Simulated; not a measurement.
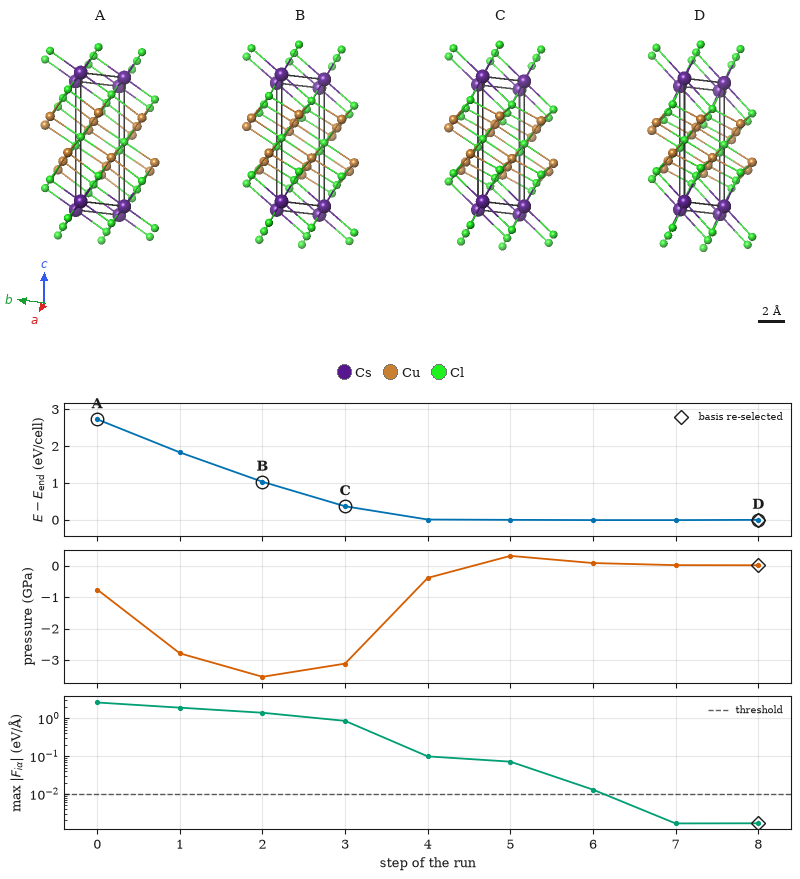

Frames of a relaxation of crystalline CsCu$_{2}$Cl$_{3}$ (built on the CaSm2S3-164 type type), marked on the history of the run. A ball-and-stick model of the cell of the calculation, seen from a free direction.

Computed with DFT, PBEsol, plane waves, PAW. Settings: plane-wave cutoff 420 eV; k-point mesh 6 × 6 × 2; occupations fermi dirac; smearing width 0.03 eV; no spin polarisation; cell and atoms relaxed; force threshold 0.01 eV/Å; at most 120 steps.

Describe the path.

The largest moves relative to the cell, 0.77 Å, are those of Cl atoms. Largest moves by element: Cl 0.77 Å, Cu 0.17 Å. Cs stays in place. Cell: a = b 4.204 → 3.844 Å (−8.6 %), c 10.292 → 9.870 Å (−4.1 %). Volume −19.8 %. Near-neighbour distances that change, for instance: Cl–Cu 3.042 → 2.502 Å, Cl–Cs 2.968 → 3.275 Å, Cl–Cu 2.910 → 2.609 Å. Among the angles between lasting bonds that change: Cl–Cs–Cl 89.8° → 108.1°, Cl–Cs–Cl 90.2° → 71.9°, Cs–Cl–Cs 90.2° → 71.9°. The space group stays P-3m1 (No. 164). After 7 accepted moves (8 points after the start) the energy has fallen by 2.727 eV per cell of the calculation. The largest force component goes from 2.6 to 0.0017 eV/Å. Pressure: −0.75 GPa at the start and 0.02 GPa at the end. The SCF was repeated once at an unchanged geometry on a basis and grid sized afresh for the cell, which shifted the energy by 6.1 meV per cell of the calculation at most. Cost: 27 s on 2 threads of Arm Neoverse V2, with other jobs on the host, peak memory 0.48 GiB. Energy changes below include the shifts from bases selected anew. From step 0 to 2: Cl atoms move most (0.38 Å), volume −5.2 %, energy −1.694 eV per cell of the calculation. From step 2 to 3: Cl atoms move most (0.19 Å), volume −6.7 %, energy −0.665 eV per cell of the calculation. From step 3 to 8: Cl atoms move most (0.21 Å), volume −9.4 %, energy −0.369 eV per cell of the calculation.
